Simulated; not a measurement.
**Run report: BN, single-point calculation (part 2 of 2)**

BN (2 atoms in the cell); DFT, HSE06, plane waves, PAW, no spin polarisation; cutoff 420 eV, 6×6×6 k-mesh, Fermi–Dirac smearing of 0.02 eV. The structure was built on a prototype by a generator. Some settings of this run were made unusual or wrong on purpose. The geometry comes from this level: r2SCAN.

Geometry of the input (Å; fractional positions):
```
2.3148  0.0000  0.0000
0.0000  2.3148  0.0000
0.0000  0.0000  2.3148
B  0.0000  0.0000  0.0000
N  0.5000  0.5000  0.5000
```

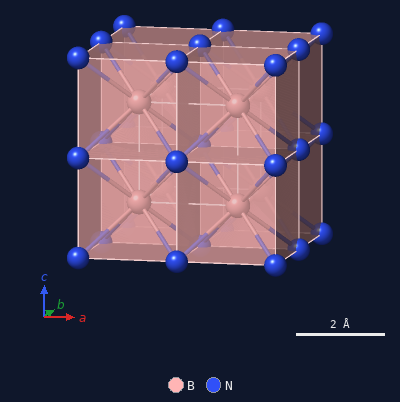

Fig. 1: The input geometry (polyhedral view of the cell of the calculation, seen slightly off an axis; polyhedra are completed across the faces of the cell).

### Output, continued
```
SCF iter   1: F=—  HF=-534.175254 eV  |F-HF|=—  |Δ(HF+E_count)|=         —  Δρ=4.42e-4  dr2=4.58e-5  ethr=2.80e-9  ⟨swp⟩=4.0  Hψ=557  notcnv=0
preconditioner: auto → none  [insulator: Δε(μ)=0.320 eV  Ē_g=16.108 eV  σ=0.020 eV  W_gap=0.64  n_scr=0 (ndim 8)  ℏωp=29.8 eV  f_vac=0.000  D(μ)=2.72/eV (n_scr^D=56)]
SCF iter   2: F=—  HF=-534.175246 eV  |F-HF|=—  |Δ(HF+E_count)|=   8.21e-6  Δρ=1.04e-5  dr2=2.48e-5  ethr=2.80e-9  ⟨swp⟩=3.9  Hψ=383  notcnv=0
SCF iter   3: F=—  HF=-534.175474 eV  |F-HF|=—  |Δ(HF+E_count)|=   2.28e-4  Δρ=3.96e-4  dr2=2.17e-5  ethr=8.22e-11  ⟨swp⟩=4.9  Hψ=577  notcnv=0
SCF iter   4: F=—  HF=-534.175467 eV  |F-HF|=—  |Δ(HF+E_count)|=   6.58e-6  Δρ=3.36e-6  dr2=1.75e-7  ethr=8.22e-11  ⟨swp⟩=4.8  Hψ=571  notcnv=0
SCF iter   5: F=—  HF=-534.175468 eV  |F-HF|=—  |Δ(HF+E_count)|=   7.51e-7  Δρ=3.83e-5  dr2=2.06e-7  ethr=1.10e-11  ⟨swp⟩=4.0  Hψ=398  notcnv=0
SCF iter   6: F=-534.175468 eV  HF=-534.175468 eV  |F-HF|=4.21e-12  |Δ(HF+E_count)|=   6.25e-8  Δρ=3.11e-7  dr2=2.12e-9  ethr=1.10e-11  ⟨swp⟩=4.0  Hψ=395  notcnv=0
SCF 4 converged in 6 iterations: F = -534.175468 eV  dr2 = 2.12e-9
  Residual-converged pass: ⟨swp⟩=2.0  Hψ=213  notcnv=0  max |occ|·‖R‖ = 2.4e-6 eV (tolerance 2.4e-6 eV)  dr2=2.12e-9  dr2_onsite=6.71e-13  max |Δocc| = 8.4e-14
hybrid outer 3: dexx = +6.048e-9 eV, tail = 4.25e-9 eV, Δε = 4.44e-4 eV (about 1.49e-4 eV left of the loop's levels), ΔF = 5.00e-30 eV/Å (tail inf)
Exchange kernel: α = 0.2500, screened, ω = 0.2079 Å⁻¹, Wigner–Seitz truncation, v(0) = 1015.6809 eV·Å³, q-mesh 6×6×6, nearest image of the exchange supercell L = 13.89 Å, pair-density grid 12×12×12, without the augmentation charges, whose exchange is taken in its separable form by FFT convolution over the k-point mesh (sized by the pseudopotential files, 16×16×16 at the most), smooth part of the exact exchange by density-matrix convolution
Frozen-core exchange: fock
iter 1 solved again at ethr=1.99e-9 eV; its pass at ethr=1.00e-1 eV (dr2=1.59e-7 eV) is discarded
SCF iter   1: F=—  HF=-534.175461 eV  |F-HF|=—  |Δ(HF+E_count)|=         —  Δρ=3.68e-5  dr2=1.42e-6  ethr=1.99e-9  ⟨swp⟩=2.8  Hψ=518  notcnv=0
preconditioner: auto → none  [insulator: Δε(μ)=0.326 eV  Ē_g=16.113 eV  σ=0.020 eV  W_gap=0.64  n_scr=0 (ndim 8)  ℏωp=29.8 eV  f_vac=0.000  D(μ)=2.68/eV (n_scr^D=56)]
SCF iter   2: F=-534.175467 eV  HF=-534.175467 eV  |F-HF|=1.17e-7  |Δ(HF+E_count)|=   6.60e-6  Δρ=3.25e-5  dr2=2.44e-7  ethr=1.99e-9  ⟨swp⟩=2.9  Hψ=278  notcnv=0
SCF 5 converged in 2 iterations: F = -534.175467 eV  dr2 = 2.44e-7
hybrid outer 1: dexx = +8.485e-6 eV, tail = 5.01e-7 eV
Exchange kernel: α = 0.2500, screened, ω = 0.2079 Å⁻¹, Wigner–Seitz truncation, v(0) = 1015.6809 eV·Å³, q-mesh 6×6×6, nearest image of the exchange supercell L = 13.89 Å, pair-density grid 12×12×12, without the augmentation charges, whose exchange is taken in its separable form by FFT convolution over the k-point mesh (sized by the pseudopotential files, 16×16×16 at the most), smooth part of the exact exchange by density-matrix convolution
Frozen-core exchange: fock
SCF iter   1: F=—  HF=-534.175468 eV  |F-HF|=—  |Δ(HF+E_count)|=         —  Δρ=4.82e-5  dr2=3.06e-7  ethr=3.13e-8  ⟨swp⟩=2.0  Hψ=320  notcnv=0
preconditioner: auto → none  [insulator: Δε(μ)=0.327 eV  Ē_g=16.113 eV  σ=0.020 eV  W_gap=0.64  n_scr=0 (ndim 8)  ℏωp=29.8 eV  f_vac=0.000  D(μ)=2.71/eV (n_scr^D=56)]
SCF iter   2: F=—  HF=-534.175468 eV  |F-HF|=—  |Δ(HF+E_count)|=   8.17e-8  Δρ=1.85e-5  dr2=5.02e-8  ethr=3.69e-9  ⟨swp⟩=2.6  Hψ=262  notcnv=0
iter 3 solved again at ethr=1.35e-12 eV; its pass at ethr=5.02e-10 eV (dr2=1.08e-10 eV) is discarded
SCF iter   3: F=-534.175468 eV  HF=-534.175468 eV  |F-HF|=4.37e-11  |Δ(HF+E_count)|=   1.29e-8  Δρ=1.37e-6  dr2=8.68e-9  ethr=1.35e-12  ⟨swp⟩=3.0  Hψ=540  notcnv=0
SCF 6 converged in 3 iterations: F = -534.175468 eV  dr2 = 8.68e-9
  Residual-converged pass: ⟨swp⟩=2.0  Hψ=203  notcnv=0  max |occ|·‖R‖ = 2.3e-6 eV (tolerance 2.4e-6 eV)  dr2=8.68e-9  dr2_onsite=1.74e-11  max |Δocc| = 2.8e-13
hybrid outer 2: dexx = +3.061e-8 eV, tail = 1.74e-8 eV, Δε = 6.47e-4 eV (about 1.55e-4 eV left of the loop's levels)
exact exchange: an outer loop of this run ended on a state whose frontier levels can be filled otherwise, and a further loop was made from that state with electrons moved between them. It converged no lower than the two loops' stops tell apart, in 5 SCF iterations, so its state is not used
Exchange kernel: α = 0.2500, screened, ω = 0.2079 Å⁻¹, Wigner–Seitz truncation, v(0) = 1015.6809 eV·Å³, q-mesh 6×6×6, nearest image of the exchange supercell L = 13.89 Å, pair-density grid 12×12×12, without the augmentation charges, whose exchange is taken in its separable form by FFT convolution over the k-point mesh (sized by the pseudopotential files, 16×16×16 at the most), smooth part of the exact exchange by density-matrix convolution
Frozen-core exchange: fock
iter 1 solved again at ethr=2.26e-6 eV; its pass at ethr=1.00e-1 eV (dr2=1.81e-4 eV) is discarded
SCF iter   1: F=—  HF=-534.174736 eV  |F-HF|=—  |Δ(HF+E_count)|=         —  Δρ=1.21e-3  dr2=2.45e-4  ethr=2.26e-6  ⟨swp⟩=2.2  Hψ=485  notcnv=0
preconditioner: auto → none  [insulator: Δε(μ)=0.063 eV  Ē_g=16.126 eV  σ=0.020 eV  W_gap=0.66  n_scr=0 (ndim 8)  ℏωp=29.8 eV  f_vac=0.000  D(μ)=1.95/eV (n_scr^D=26)]
SCF iter   2: F=—  HF=-534.174855 eV  |F-HF|=—  |Δ(HF+E_count)|=   1.19e-4  Δρ=6.17e-4  dr2=1.24e-4  ethr=2.26e-6  ⟨swp⟩=2.5  Hψ=263  notcnv=0
SCF iter   3: F=—  HF=-534.174973 eV  |F-HF|=—  |Δ(HF+E_count)|=   1.18e-4  Δρ=2.18e-4  dr2=7.62e-5  ethr=5.46e-7  ⟨swp⟩=2.0  Hψ=242  notcnv=0
SCF iter   4: F=—  HF=-534.175092 eV  |F-HF|=—  |Δ(HF+E_count)|=   1.19e-4  Δρ=1.78e-4  dr2=7.16e-5  ethr=8.09e-8  ⟨swp⟩=3.0  Hψ=309  notcnv=0
SCF iter   5: F=-534.175393 eV  HF=-534.175394 eV  |F-HF|=9.14e-7  |Δ(HF+E_count)|=   3.02e-4  Δρ=9.20e-5  dr2=1.56e-5  ethr=4.50e-8  ⟨swp⟩=2.9  Hψ=287  notcnv=0
SCF iter   6: F=-534.175402 eV  HF=-534.175403 eV  |F-HF|=1.45e-6  |Δ(HF+E_count)|=   9.46e-6  Δρ=1.18e-4  dr2=1.13e-5  ethr=1.45e-8  ⟨swp⟩=3.0  Hψ=320  notcnv=0
SCF 7 converged in 6 iterations: F = -534.175402 eV  dr2 = 1.13e-5
hybrid outer 1: dexx = +3.042e-3 eV, tail = 3.04e-3 eV
Exchange kernel: α = 0.2500, screened, ω = 0.2079 Å⁻¹, Wigner–Seitz truncation, v(0) = 1015.6809 eV·Å³, q-mesh 6×6×6, nearest image of the exchange supercell L = 13.89 Å, pair-density grid 12×12×12, without the augmentation charges, whose exchange is taken in its separable form by FFT convolution over the k-point mesh (sized by the pseudopotential files, 16×16×16 at the most), smooth part of the exact exchange by density-matrix convolution
Frozen-core exchange: fock
SCF iter   1: F=—  HF=-534.175466 eV  |F-HF|=—  |Δ(HF+E_count)|=         —  Δρ=1.57e-4  dr2=3.76e-6  ethr=1.44e-6  ⟨swp⟩=2.1  Hψ=323  notcnv=0
preconditioner: auto → none  [insulator: Δε(μ)=0.324 eV  Ē_g=16.112 eV  σ=0.020 eV  W_gap=0.64  n_scr=0 (ndim 8)  ℏωp=29.8 eV  f_vac=0.000  D(μ)=2.70/eV (n_scr^D=56)]
iter 2 solved again at ethr=3.49e-9 eV; its pass at ethr=4.06e-8 eV (dr2=2.79e-7 eV) is discarded
SCF iter   2: F=—  HF=-534.175468 eV  |F-HF|=—  |Δ(HF+E_count)|=   1.22e-6  Δρ=6.19e-5  dr2=3.59e-7  ethr=3.49e-9  ⟨swp⟩=2.0  Hψ=492  notcnv=0
SCF iter   3: F=—  HF=-534.175468 eV  |F-HF|=—  |Δ(HF+E_count)|=   1.89e-7  Δρ=2.89e-5  dr2=5.93e-8  ethr=3.45e-9  ⟨swp⟩=2.0  Hψ=242  notcnv=0
SCF iter   4: F=—  HF=-534.175468 eV  |F-HF|=—  |Δ(HF+E_count)|=   6.58e-9  Δρ=1.69e-5  dr2=3.38e-8  ethr=6.86e-10  ⟨swp⟩=3.0  Hψ=314  notcnv=0
SCF iter   5: F=-534.175468 eV  HF=-534.175468 eV  |F-HF|=7.60e-10  |Δ(HF+E_count)|=   1.18e-8  Δρ=3.23e-6  dr2=1.07e-9  ethr=4.04e-10  ⟨swp⟩=2.0  Hψ=259  notcnv=0
SCF 8 converged in 5 iterations: F = -534.175468 eV  dr2 = 1.07e-9
  Residual-converged pass: ⟨swp⟩=3.0  Hψ=282  notcnv=0  max |occ|·‖R‖ = 2.4e-6 eV (tolerance 2.4e-6 eV)  dr2=1.01e-9  dr2_onsite=5.07e-11  max |Δocc| = 1.2e-11
```

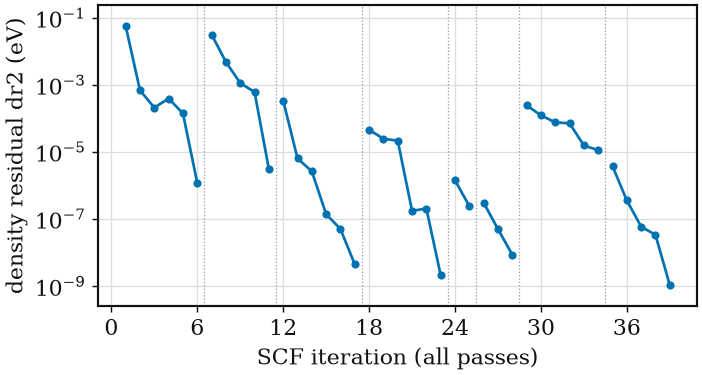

Fig. 2: Convergence of the self-consistent field: density residual dr2 against the SCF iteration. The run starts with a semilocal functional; after that each stretch between dotted lines is one SCF of the hybrid functional between two exact rebuilds of the exchange operator by the outer loop. Early passes are stopped at a loose threshold. The 8 passes take 2 to 6 iterations each, 39 in all.

```
hybrid outer 2: dexx = +3.383e-6 eV, tail = 1.35e-8 eV, Δε = 1.18e-2 eV (about 1.43e-4 eV left of the loop's levels)
exact exchange: an outer loop of this run ended on a state whose frontier levels can be filled otherwise, and a further loop was made from that state with electrons moved between them. It converged no lower than the two loops' stops tell apart, in 11 SCF iterations, so its state is not used
hybrid SCF converged: 3 outer / 17 inner (+6 warm-up), last move |dexx| = 6.05e-9 eV, tail = 4.25e-9 eV
Stability not checked: this state was not tested for a lower state beside it, because the functional holds exact exchange (a hybrid, or Hartree-Fock), whose exchange loop this test does not read (fock_operator; see scf.lower_state_search)
Free energy (F): -534.175468 eV
Frozen-core exchange: fock
Harris-Foulkes:  -534.175468 eV  (|F-HF|=4.21e-12)
Internal energy: -534.172322 eV  (E = F + TS)
E sigma→0 (E₀):  -534.173895 eV
Entropy (-TS):   -0.003146 eV (-1.573 meV/atom)
Fermi energy:    12.514574 eV
--- Per-component energies (eV) ---
  E_band       = 27.510326
  E_kinetic    = 170.680099
  E_local      = -128.428977  (includes V_loc(G=0)·N_el)
  E_nonlocal   = 57.409687
  E_hartree    = 35.191507
  E_xc         = -73.720154
  E_vxc        = -90.684411  (∫ρ·V_xc dr)
  E_exx        = -17.279546  (= α·E_x^exact, valence–valence)
  E_paw        = -203.113158  (= ΣΔE_a)
  E_vpaw       = -17.290180  (= ΣTr[D̂ρ^β])
  E_aug_tail   = 0.000087  (compensation charges beyond the density's cutoff)
  E_ewald      = -374.877163
  E_core_change = -0.034703  (= ΣΔE_core)
  E_smearing   = -0.003146  (= −TS)
  E_closure    = -0.000000  (closes the sum)
  Σ components = -534.175468   (vs F -534.175468, Δ=0.00e0)
--- Forces (eV/Å), atoms counted from 1 ---
  atom   1  B     -0.00000000    -0.00000000    -0.00000000
  atom   2  N      0.00000000     0.00000000     0.00000000
  max |Σ_I F_I| component: 2.91e-30 eV/Å
--- Stress (GPa, compression-positive) ---
       -7.040699       0.000000      -0.000000
        0.000000      -7.040699       0.000000
        0.000000       0.000000      -7.040699
  P = ⅓ Tr σ = -7.0407 GPa (-70.407 kbar)
--- Band table (eV; the first three rows and the last of 20) ---
  k-point 0: bands = ["-11.1177", "9.9492", "9.9492", "9.9492", "14.6369", "25.3080", "25.3080", "25.3080"]
  k-point 1: bands = ["-10.4796", "6.2462", "10.5322", "10.5322", "15.9668", "23.6864", "24.3578", "24.3578"]
  k-point 2: bands = ["-8.6973", "1.0579", "12.0537", "12.0537", "17.0977", "22.0709", "22.0709", "22.0945"]
  k-point 19: bands = ["-0.1867", "7.0218", "7.0218", "7.0218", "11.3223", "11.3223", "11.3223", "16.3467"]
```

### What the run reported

| quantity | value |
| --- | --- |
| outcome | converged |
| space group (tolerance 0.01 Å) | Pm-3m (221) |
| electrons treated | 8 |
| free energy | −534.1755 eV |
| Fermi energy | 12.515 eV |
| band gap | none (metallic) |
| pressure | −7.04 GPa |
| largest force (length of the vector) | under 0.001 eV/Å |
| wall time | 6.7 s (CPU time 21 s) |
| peak memory | 0.5 GiB |

### What went wrong

Some settings of this run were drawn to be unusual or wrong. It converged; results that depend on the unusual settings are not reference values. The program warns: the SCF threshold is loose for the printed forces; the exchange loop's threshold is looser than advised for the stress; the SCF threshold is looser than advised for the printed stress.

Hardware: 4 threads of Arm Neoverse V1. The host was shared with other jobs. The program was a development build.
